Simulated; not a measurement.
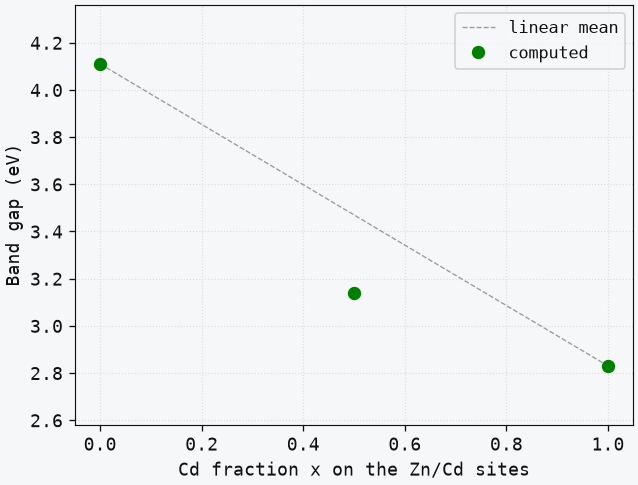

Band gap against composition for ordered alloys between ZnS (x = 0) and CdS (x = 1) on the wurtzite lattice, each cell relaxed with r2SCAN. Gaps are the smallest over the k points computed, and direct or indirect in the zone of each ordered cell. Level of theory: PBE0, built-in PAW set, no spin polarisation, no spin-orbit coupling.

> How large is the bowing?

With b = (linear mean − gap)/[x(1 − x)], the cells give 1.3 eV for ZnCdS2 (P3m1).

```
  cell     x  atoms  space group  volume (Å³/atom)  gap (eV)    kind
   ZnS  0.00      4       P6_3mc             19.58      4.11  direct
ZnCdS2  0.50      4         P3m1             22.38      3.14  direct
   CdS  1.00      4       P6_3mc             25.41      2.83  direct
```

The end compounds differ by 9.1 % in lattice parameter (cube root of the volume). Small ordered cells aren't random alloys; their gaps depend on the ordering. The PAW data sets were made with another functional. ZnS and ZnCdS2: the k mesh is thin for exact exchange. The usual form of ZnS is zincblende, though both occur. ZnCdS2: the cell was built by a generator and needn't be a form met in nature.

Time and hardware: 3 timed runs behind this (PBE0 single point; inputs of 4 atoms) took 1.7 to 2.7 min of wall time each, on 2 threads of Arm Neoverse V1 or Intel Xeon 6975P-C (Granite Rapids). The hosts were shared with other jobs. The program was a development build.
